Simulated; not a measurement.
Cs: geometry relaxation

The run: geometry relaxation of Cs (P1, 4 atoms in the cell). Method and program: DFT PBE, scalar-relativistic, plane waves, PAW, no spin polarisation.

The structure was made by a generator, so it may or may not be a known phase. Figures and captions count atoms from 1; the log counts them from 0 in places.

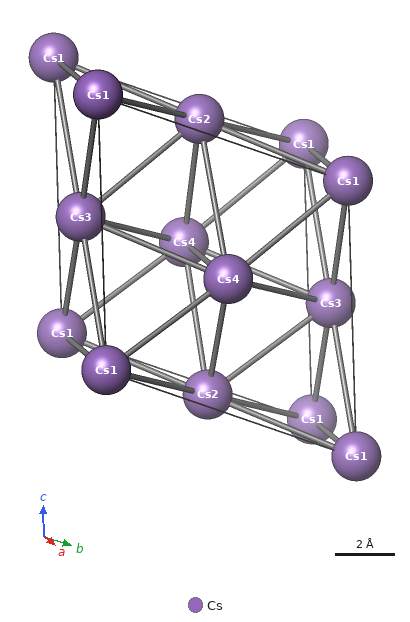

Figure 1. The starting structure (ball-and-stick view of the cell of the calculation, seen slightly off an axis; atoms are numbered from 1 in the order of the input). An atom can appear more than once, as a periodic image.

### Input file
```yaml
crystal:
  lattice:
    - [3.5717870982, 4.1685783994, 0.0617213169]
    - [3.7104664804, -4.1656634501, 8.1532874372]
    - [3.3230345453, -4.0766834911, -7.9400807344]
  atoms:
    - { symbol: Cs, position: [-0.0012043915, 9.70226e-05, 0.0055324169] }
    - { symbol: Cs, position: [0.4984250778, 0.4942820139, 1.0047112892] }
    - { symbol: Cs, position: [0.5086004304, 0.0006792548, 0.4963625781] }
    - { symbol: Cs, position: [-0.0058211167, 0.5049417087, 0.4933937158] }
basis:
  ecutwfc: 420
kpoints:
  mp_grid: { grid: [4, 4, 4] }
hamiltonian:
  xc: pbe
scf:
  occupations: { method: gaussian, width: 0.2 }
  lower_state_search: "off"
output:
  forces: true
  stress: true
  eigenvalues: true
relax:
  adjacent_minimum: "off"
  f_tol: 0.025
  max_steps: 60
  cell: { stress_tol: 0.25 }
```

Hardware: 1 thread of Arm Neoverse N1, 54 GiB of memory available, shared host.

Run as:
```bash
dft run input.yaml --threads 1 --pin off --max-ram 2560MiB --backend cpu --events-out ev --progress --plain --runs-dir out
```

### The program's output
```
Engine: dft, aarch64-unknown-linux-gnu
Pseudopotentials: kind: paw
Pseudopotential: Cs, paw, valence charge 9, recommended cutoff 420 eV (normal), Cs.paw
Functional definition: PBE
  parameter kappa = 0.804
  parameter beta = 0.06672455060314922
  exchange = pbe_x(kappa = kappa, mu = beta*pi^2/3)
  correlation = pbe_c(beta = beta)
Crystal: 4 atoms, lattice volume = 472.535 Å³
Basis set: ecut = 420 eV, 9231 PW (Γ), exchange–correlation on 80×144×128 points (8 copies of the dense FFT grid, shifted against one another)
Bands: 22, of which v1, the nominal top of the filled ones, is band 18 counted from 1 (17 counted from 0)
Symmetry: 1 space group operations
Space group: P1 (ITA 1), of the structure as read, at distance tolerance 7.8e-5 Å
k-points: 36 of 64 (time reversal used)
Non-local potential: Cs, projectors of the file, l = 0: 3, l = 1: 2, l = 2: 2, l = 3: 2
PAW form: soft (Blöchl's): semilocal exchange-correlation on the pseudo side does not see the compensation charge
PAW one-centre angular grid: Cs, 194 points (default); XC on 64 Gauss nodes
Initial density: superposition of atomic densities (neutral atoms: chi_scale 0, normalization atom), corrected by the library's trained network
Initial wavefunctions: pseudopotential atomic-orbital guess
Functional: x = pbe(κ = 0.804, μ = 0.2195149727645171), c = pbe(β = 0.06672455060314922)
SCF iter   1: F=—  HF=-22683.070723 eV  |F-HF|=—  |Δ(HF+E_count)|=         —  Δρ=3.55e-4  dr2=1.54e-3  ethr=1.77e-3  ⟨swp⟩=6.6  Hψ=3773  notcnv=0
preconditioner: auto → Kerker (q_TF=auto, 1.776 Å⁻¹)  [metal: Δε(μ)=0.015 eV  Ē_g=1.232 eV  σ=0.200 eV  W_gap=0.04  n_scr=46 (ndim 8)  ℏωp=3.4 eV  f_vac=0.000  D(μ)=5.91/eV (n_scr^D=30)]
SCF iter   2: F=—  HF=-22683.071112 eV  |F-HF|=—  |Δ(HF+E_count)|=   3.88e-4  Δρ=2.11e-4  dr2=7.53e-4  ethr=4.27e-6  ⟨swp⟩=2.9  Hψ=1843  notcnv=0
SCF iter   3: F=—  HF=-22683.071436 eV  |F-HF|=—  |Δ(HF+E_count)|=   3.24e-4  Δρ=7.67e-5  dr2=1.05e-4  ethr=2.09e-6  ⟨swp⟩=3.0  Hψ=1413  notcnv=0
SCF iter   4: F=—  HF=-22683.071461 eV  |F-HF|=—  |Δ(HF+E_count)|=   2.47e-5  Δρ=2.44e-5  dr2=6.41e-6  ethr=2.92e-7  ⟨swp⟩=2.0  Hψ=1416  notcnv=0
SCF iter   5: F=—  HF=-22683.071466 eV  |F-HF|=—  |Δ(HF+E_count)|=   5.08e-6  Δρ=7.17e-6  dr2=5.78e-7  ethr=1.78e-8  ⟨swp⟩=3.0  Hψ=1600  notcnv=0
SCF iter   6: F=-22683.071467 eV  HF=-22683.071466 eV  |F-HF|=4.73e-8  |Δ(HF+E_count)|=   5.53e-7  Δρ=2.17e-6  dr2=7.13e-8  ethr=2.78e-10  ⟨swp⟩=10.3  Hψ=4070  notcnv=0
SCF 1 converged in 6 iterations: F = -22683.071467 eV  dr2 = 7.13e-8
  greatest PAW one-centre occupation: 0.930 electrons in one spin orbital (limit 2), on the Cs atom at site 3 (counted from 0), in its partial waves of l = 0
relax step   1: F+E_penalty+E_count = -22683.07146654 eV  Δ(F+E_penalty+E_count) = +0.000e0 eV  max|allowed force component| = 3.909e-2 eV/Å  Δτ_max = 0.0000 Å  P = -0.000 GPa  Ω = 472.535 Å³  (6 SCF iters, dr2 threshold 1.00e-7 eV, accepted)
Crystal: 4 atoms, lattice volume = 472.500 Å³
Basis set: ecut = 420 eV, 9239 PW (Γ), exchange–correlation on 80×144×128 points (8 copies of the dense FFT grid, shifted against one another)
Initial density: handed on by an earlier stage of this run
Initial wavefunctions: those handed on with the density
iter 1 solved again at ethr=1.52e-7 eV; its pass at ethr=3.10e-3 eV (dr2=5.48e-5 eV) is discarded
SCF iter   1: F=—  HF=-22683.073018 eV  |F-HF|=—  |Δ(HF+E_count)|=         —  Δρ=1.39e-5  dr2=4.88e-6  ethr=1.52e-7  ⟨swp⟩=4.2  Hψ=4601  notcnv=0
preconditioner: auto → Kerker (q_TF=auto, 1.776 Å⁻¹)  [metal: Δε(μ)=0.017 eV  Ē_g=1.233 eV  σ=0.200 eV  W_gap=0.05  n_scr=46 (ndim 8)  ℏωp=3.4 eV  f_vac=0.000  D(μ)=5.92/eV (n_scr^D=30)]
SCF iter   2: F=—  HF=-22683.073018 eV  |F-HF|=—  |Δ(HF+E_count)|=   4.78e-8  Δρ=9.66e-6  dr2=3.23e-6  ethr=1.35e-8  ⟨swp⟩=2.0  Hψ=1124  notcnv=0
SCF iter   3: F=—  HF=-22683.073018 eV  |F-HF|=—  |Δ(HF+E_count)|=   2.57e-8  Δρ=4.25e-6  dr2=2.99e-7  ethr=8.96e-9  ⟨swp⟩=2.2  Hψ=1074  notcnv=0
SCF iter   4: F=-22683.073018 eV  HF=-22683.073018 eV  |F-HF|=4.17e-9  |Δ(HF+E_count)|=   5.17e-9  Δρ=1.27e-6  dr2=1.51e-8  ethr=2.65e-10  ⟨swp⟩=5.1  Hψ=3090  notcnv=0
SCF 2 converged in 4 iterations: F = -22683.073018 eV  dr2 = 1.51e-8
relax step   2: F+E_penalty+E_count = -22683.07301831 eV  Δ(F+E_penalty+E_count) = -1.552e-3 eV  max|allowed force component| = 3.442e-2 eV/Å  Δτ_max = 0.0089 Å  P = -0.001 GPa  Ω = 472.500 Å³  energy of the carried Pulay correction = +1.948e-8 eV  (4 SCF iters, dr2 threshold 9.55e-8 eV, accepted)
Crystal: 4 atoms, lattice volume = 473.928 Å³
Basis set: ecut = 420 eV, 9249 PW (Γ), exchange–correlation on 80×144×128 points (8 copies of the dense FFT grid, shifted against one another)
iter 1 solved again at ethr=8.85e-7 eV; its pass at ethr=3.10e-3 eV (dr2=3.19e-4 eV) is discarded
SCF iter   1: F=—  HF=-22683.081228 eV  |F-HF|=—  |Δ(HF+E_count)|=         —  Δρ=1.08e-4  dr2=2.57e-4  ethr=8.85e-7  ⟨swp⟩=5.8  Hψ=6340  notcnv=0
preconditioner: auto → Kerker (q_TF=auto, 1.776 Å⁻¹)  [metal: Δε(μ)=0.020 eV  Ē_g=1.237 eV  σ=0.200 eV  W_gap=0.06  n_scr=44 (ndim 8)  ℏωp=3.4 eV  f_vac=0.000  D(μ)=5.94/eV (n_scr^D=30)]
SCF iter   2: F=—  HF=-22683.081286 eV  |F-HF|=—  |Δ(HF+E_count)|=   5.80e-5  Δρ=7.24e-5  dr2=1.64e-4  ethr=7.15e-7  ⟨swp⟩=1.0  Hψ=800  notcnv=0
SCF iter   3: F=—  HF=-22683.081308 eV  |F-HF|=—  |Δ(HF+E_count)|=   2.20e-5  Δρ=2.33e-5  dr2=2.78e-5  ethr=4.54e-7  ⟨swp⟩=2.0  Hψ=875  notcnv=0
SCF iter   4: F=—  HF=-22683.081302 eV  |F-HF|=—  |Δ(HF+E_count)|=   6.40e-6  Δρ=6.29e-6  dr2=3.78e-7  ethr=7.73e-8  ⟨swp⟩=2.9  Hψ=1357  notcnv=0
SCF iter   5: F=-22683.081302 eV  HF=-22683.081302 eV  |F-HF|=1.72e-8  |Δ(HF+E_count)|=   3.01e-7  Δρ=1.58e-6  dr2=3.82e-8  ethr=2.06e-10  ⟨swp⟩=8.9  Hψ=4072  notcnv=0
SCF 3 converged in 5 iterations: F = -22683.081302 eV  dr2 = 3.82e-8
  greatest PAW one-centre occupation: 0.930 electrons in one spin orbital (limit 2), on the Cs atom at site 2 (counted from 0), in its partial waves of l = 0
relax step   3: F+E_penalty+E_count = -22683.08130216 eV  Δ(F+E_penalty+E_count) = -8.284e-3 eV  max|allowed force component| = 5.508e-3 eV/Å  Δτ_max = 0.0572 Å  P = -0.011 GPa  Ω = 473.928 Å³  energy of the carried Pulay correction = -7.802e-7 eV  (5 SCF iters, dr2 threshold 7.40e-8 eV, accepted)
Basis set: ecut = 420 eV, 9249 PW (Γ), exchange–correlation on 80×144×144 points (8 copies of the dense FFT grid, shifted against one another)
Initial wavefunctions: pseudopotential atomic-orbital guess (no wavefunctions were taken with the density)
iter 1 solved again at ethr=3.51e-8 eV; its pass at ethr=3.10e-3 eV (dr2=1.26e-5 eV) is discarded
SCF iter   1: F=—  HF=-22683.081306 eV  |F-HF|=—  |Δ(HF+E_count)|=         —  Δρ=2.19e-6  dr2=3.89e-8  ethr=3.51e-8  ⟨swp⟩=6.3  Hψ=6885  notcnv=0
SCF iter   2: F=—  HF=-22683.081305 eV  |F-HF|=—  |Δ(HF+E_count)|=   8.65e-7  Δρ=1.39e-6  dr2=2.31e-8  ethr=1.08e-10  ⟨swp⟩=2.6  Hψ=1461  notcnv=0
SCF iter   3: F=—  HF=-22683.081305 eV  |F-HF|=—  |Δ(HF+E_count)|=   5.65e-8  Δρ=4.66e-7  dr2=1.53e-9  ethr=6.43e-11  ⟨swp⟩=3.0  Hψ=1413  notcnv=0
SCF iter   4: F=-22683.081305 eV  HF=-22683.081305 eV  |F-HF|=4.80e-10  |Δ(HF+E_count)|=   1.01e-8  Δρ=1.59e-7  dr2=3.54e-10  ethr=2.78e-12  ⟨swp⟩=5.0  Hψ=3045  notcnv=0
SCF 4 converged in 4 iterations: F = -22683.081305 eV  dr2 = 3.54e-10
relax step   4: F+E_penalty+E_count = -22683.08130528 eV  Δ(F+E_penalty+E_count) = -3.119e-6 eV  max|allowed force component| = 5.499e-3 eV/Å  Δτ_max = 0.0000 Å  P = -0.011 GPa  Ω = 473.928 Å³  stress off target by 2.75e-2 GPa  SCF on the basis re-selected at this cell (its energy is not comparable with the rows above)  (4 SCF iters)
```

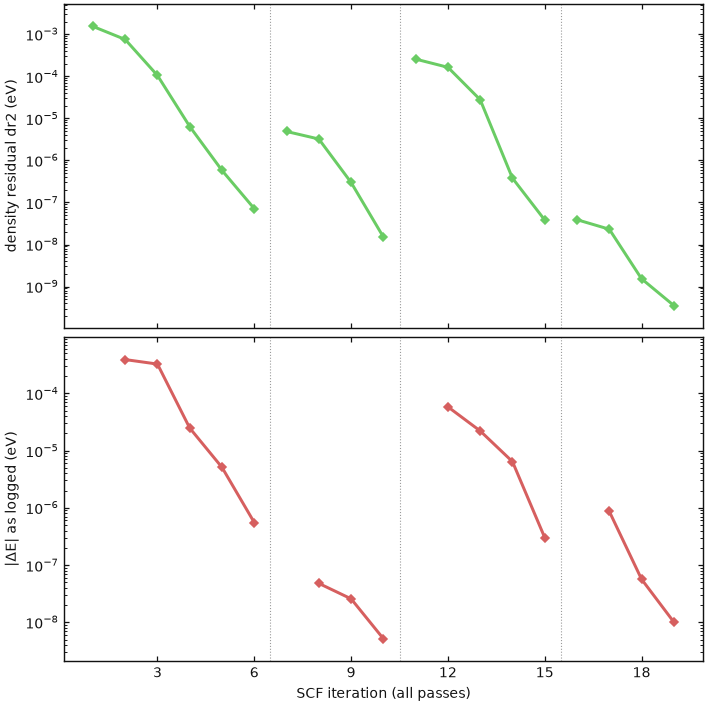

Figure 2. Convergence of the self-consistent field: density residual dr2 and size of the energy change against the SCF iteration. The dotted lines part the SCF passes of the relaxation: geometry steps, rejected trials and re-solves on a re-selected basis. The passes take 6, 4, 5 and 4 iterations.

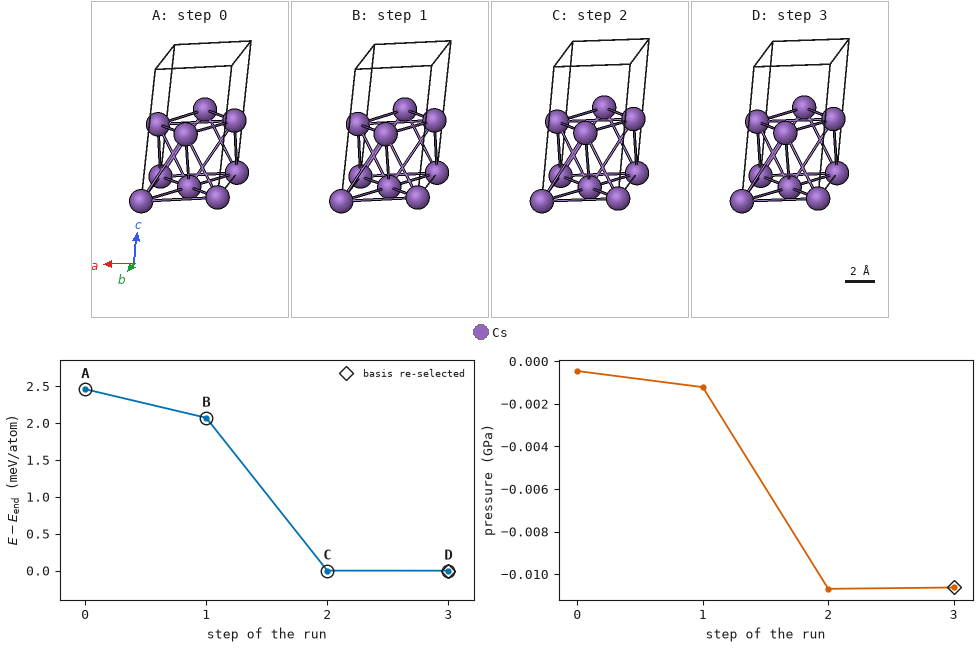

Figure 3. Frames of the relaxation (ball-and-stick view of the cell of the calculation, seen at an oblique angle) above the curves, on which the letters mark them (the first geometry is step 0 here and step 1 in the log).

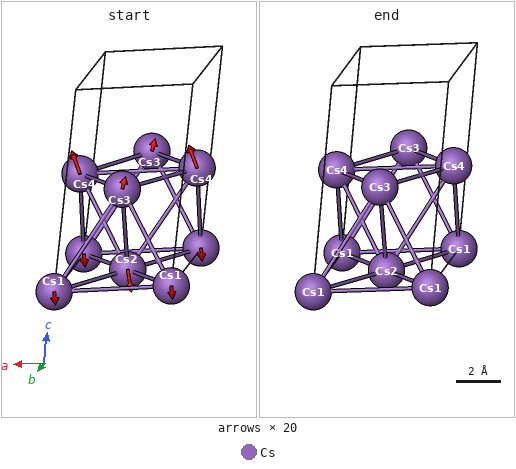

Figure 4. Before (left) and after (right) the relaxation, at one scale (ball-and-stick view of the cell of the calculation, seen at an oblique angle). The red arrows give the displacements (without the part carried along by the change of the cell), magnified 20 times. The atom that moves furthest relative to the cell is Cs4 (0.067 Å). The drawn cell changes as follows: a 5.490 → 5.473 Å (−0.3 %), b 9.879 → 9.773 Å (−1.1 %), c 9.524 → 9.662 Å (+1.5 %), α 112.1° → 112.3°, β 96.2° → 94.5°, γ 93.8° → 94.0°; the volume changes by +0.3 %. Among the contacts that change: Cs2–Cs4 5.094 → 5.343 Å, Cs1–Cs3 5.182 → 5.356 Å, Cs1–Cs2 5.856 → 5.762 Å, Cs3–Cs4 5.895 → 5.802 Å. The space group stays P1 (No. 1). Over 2 geometry steps the energy falls by 2.5 meV per atom. Largest force component: 0.039 eV/Å at the start, 0.0055 eV/Å at the end. Pressure: 0.00 GPa at the start and −0.01 GPa at the end. A last SCF at the same geometry on a re-selected plane-wave basis shifts the energy by next to nothing (0.0 meV per atom). (Atoms are counted from 1 in the order of the input.)

```
basis re-selected at this cell: Δ(F+E_penalty+E_count) = -3.119e-6 eV, ΔP = +0.000 GPa vs the last step (what re-selecting the basis moved, of the pressure what is left beyond the Pulay correction that the steps carried, after the strain that the cell walked since its last selection, with what the two solves' SCF thresholds leave and, on support functions, any second-order correction that the steps lacked; it is no measure of the basis error at this ecutwfc). The dense FFT grid was sized anew with the basis: this SCF ran on 40×72×72 points, the steps before it on 40×72×64, so part of this shift can come from that change (see relax.cell in the input reference). This SCF's stress stands 2.75e-2 GPa from its target on what of the cell is left free (relax.cell.stress_tol is 2.50e-1 GPa) and its largest allowed force component is 5.50e-3 eV/Å (relax.f_tol is 2.50e-2 eV/Å): within both
SCF converged after 4 iterations
Free energy (F): -22683.081305 eV
Harris-Foulkes:  -22683.081305 eV  (|F-HF|=4.80e-10)
Internal energy: -22682.962449 eV  (E = F + TS)
E sigma→0 (E₀):  -22683.021877 eV
Entropy (-TS):   -0.118856 eV (-29.714 meV/atom)
Fermi energy:    2.101310 eV
--- Per-component energies (eV) ---
  E_band       = -373.437736
  E_kinetic    = 562.826713
  E_local      = -1597.472268  (includes V_loc(G=0)·N_el)
  E_nonlocal   = 120.841851
  E_hartree    = 560.780067
  E_xc         = -691.328285
  E_vxc        = -497.927986  (∫ρ·V_xc dr)
  E_paw        = -20267.021980  (= ΣΔE_a)
  E_vpaw       = -83.266207  (= ΣTr[D̂ρ^β])
  E_aug_tail   = -0.000005  (compensation charges beyond the density's cutoff)
  E_ewald      = -1371.588542
  E_smearing   = -0.118856  (= −TS)
  E_closure    = -0.000000  (closes the sum)
  Σ components = -22683.081305   (vs F -22683.081305, Δ=0.00e0)
--- Forces (eV/Å), atoms counted from 1 ---
  atom   1  Cs    -0.00160249     0.00220267     0.00161980
  atom   2  Cs    -0.00135264    -0.00040001     0.00549853
  atom   3  Cs     0.00057465    -0.00273145    -0.00166712
  atom   4  Cs     0.00238048     0.00092879    -0.00545122
  max |Σ_I F_I| component: 6.21e-9 eV/Å
--- Stress (GPa, compression-positive) ---
        0.006487      -0.004720      -0.018358
       -0.004720      -0.025043       0.005309
       -0.018358       0.005309      -0.013310
  P = ⅓ Tr σ = -0.0106 GPa (-0.106 kbar)
--- Band table (eV; the first three rows and the last of 36) ---
  k-point 0: bands = ["-21.7630", "-21.7577", "-21.7572", "-21.7564", "-8.6410", "-8.6368", "-8.6320", "-8.5651", "-8.5442", "-8.5413", "-8.5364", "-8.5210", "-8.5186", "-8.5151", "-8.5140", "-8.5112", "0.4559", "2.0873", "2.1189", "2.3264", "2.8431", "2.8909"]
  k-point 1: bands = ["-21.7622", "-21.7581", "-21.7575", "-21.7566", "-8.6278", "-8.6226", "-8.6220", "-8.5665", "-8.5480", "-8.5401", "-8.5397", "-8.5310", "-8.5270", "-8.5202", "-8.5184", "-8.5157", "0.6179", "1.6900", "2.1351", "2.3024", "2.9244", "3.2335"]
  k-point 2: bands = ["-21.7602", "-21.7601", "-21.7572", "-21.7569", "-8.6129", "-8.6119", "-8.5781", "-8.5766", "-8.5680", "-8.5628", "-8.5391", "-8.5374", "-8.5294", "-8.5290", "-8.5187", "-8.5172", "1.0658", "1.0717", "2.2193", "2.2409", "3.1181", "3.1584"]
  k-point 35: bands = ["-21.7580", "-21.7576", "-21.7570", "-21.7541", "-8.6383", "-8.6347", "-8.6288", "-8.6279", "-8.5795", "-8.5734", "-8.5593", "-8.5412", "-8.5395", "-8.5359", "-8.5189", "-8.5180", "2.0743", "2.0915", "2.2960", "2.5460", "2.8247", "2.8496"]
--- Relaxed structure (3 steps of the walk, 3 accepted, 1 SCFs on fresh bases) ---
  F+E_penalty+E_count = -22683.08130528 eV   max|allowed force component| = 5.499e-3 eV/Å   (the final SCF, on the basis selected at the relaxed cell)
  cell:  # Å, volume = 473.9281 Å³
    - [3.607587702842665, 4.11565177686078, 0.012845257884059429]
    - [3.6167473483407706, -4.095461357508242, 8.103268131341514]
    - [3.505200156169127, -4.057924674137911, -8.037985141607109]
  atoms:
    - { symbol: Cs, position: [-0.0019874589843335544, -0.0016317769425546514, 0.001765150159616054] }
    - { symbol: Cs, position: [0.49532904172584413, 0.49690521690878464, 0.9995585035970117] }
    - { symbol: Cs, position: [0.5073940693571451, 0.0016501401140203154, 0.4997754111904823] }
    - { symbol: Cs, position: [-0.0007356520986554898, 0.5030764199197499, 0.49890093505289035] }
```

### Trajectory as extended XYZ (Å, eV, eV/Å), 4 frames, from step=1 to step=4
```
4
Lattice="3.5718 4.1686 0.0617 3.7105 -4.1657 8.1533 3.3230 -4.0767 -7.9401" Properties=species:S:1:pos:R:3:forces:R:3 step=1 energy=-22683.07147 pressure_GPa=-0.00
Cs    0.0144   -0.0280   -0.0432   -0.0176   0.0144   0.0051
Cs    6.9530   -4.0772   -3.9167   -0.0216   0.0074   0.0391
Cs    3.4686    0.0938   -3.9042    0.0143  -0.0136  -0.0075
Cs    3.4923   -4.1391    0.1990    0.0249  -0.0083  -0.0367
4
Lattice="3.5729 4.1656 0.0580 3.7015 -4.1611 8.1477 3.3360 -4.0768 -7.9465" Properties=species:S:1:pos:R:3:forces:R:3 step=2 energy=-22683.07302 pressure_GPa=-0.00
Cs    0.0110   -0.0261   -0.0415   -0.0154   0.0128   0.0043
Cs    6.9582   -4.0766   -3.9200   -0.0184   0.0062   0.0344
Cs    3.4780    0.0900   -3.9115    0.0123  -0.0122  -0.0065
Cs    3.4992   -4.1365    0.1857    0.0215  -0.0069  -0.0323
4
Lattice="3.6076 4.1157 0.0128 3.6167 -4.0955 8.1033 3.5052 -4.0579 -8.0380" Properties=species:S:1:pos:R:3:forces:R:3 step=3 energy=-22683.08130 pressure_GPa=-0.01
Cs   -0.0069   -0.0087   -0.0274   -0.0016   0.0022   0.0016
Cs    7.0878   -4.0526   -4.0015   -0.0014  -0.0004   0.0055
Cs    3.5882    0.0534   -3.9973    0.0006  -0.0027  -0.0017
Cs    3.5656   -4.0879    0.0664    0.0024   0.0009  -0.0055
4
Lattice="3.6076 4.1157 0.0128 3.6167 -4.0955 8.1033 3.5052 -4.0579 -8.0380" Properties=species:S:1:pos:R:3:forces:R:3 step=4 energy=-22683.08130 pressure_GPa=-0.01
Cs   -0.0069   -0.0087   -0.0274   -0.0016   0.0022   0.0016
Cs    7.0878   -4.0526   -4.0015   -0.0014  -0.0004   0.0055
Cs    3.5882    0.0534   -3.9973    0.0006  -0.0027  -0.0017
Cs    3.5656   -4.0879    0.0664    0.0024   0.0009  -0.0055
```

### Key numbers

| quantity | value |
| --- | --- |
| outcome | converged |
| space group (tolerance 0.01 Å) | P1 (1) |
| electrons treated | 36 |
| free energy | −22683.0813 eV |
| Fermi energy | 2.101 eV |
| gap on the k-point mesh | none (metallic) |
| pressure | −0.01 GPa |
| final volume | 473.93 Å³ |
| largest force (length of the vector) at the end | 0.006 eV/Å |
| final cell | a = 5.473 Å, b = 9.773 Å, c = 9.662 Å, α = 112.30°, β = 94.51°, γ = 93.97° |
| wall time | 4 min |
| peak memory | 0.69 GiB |
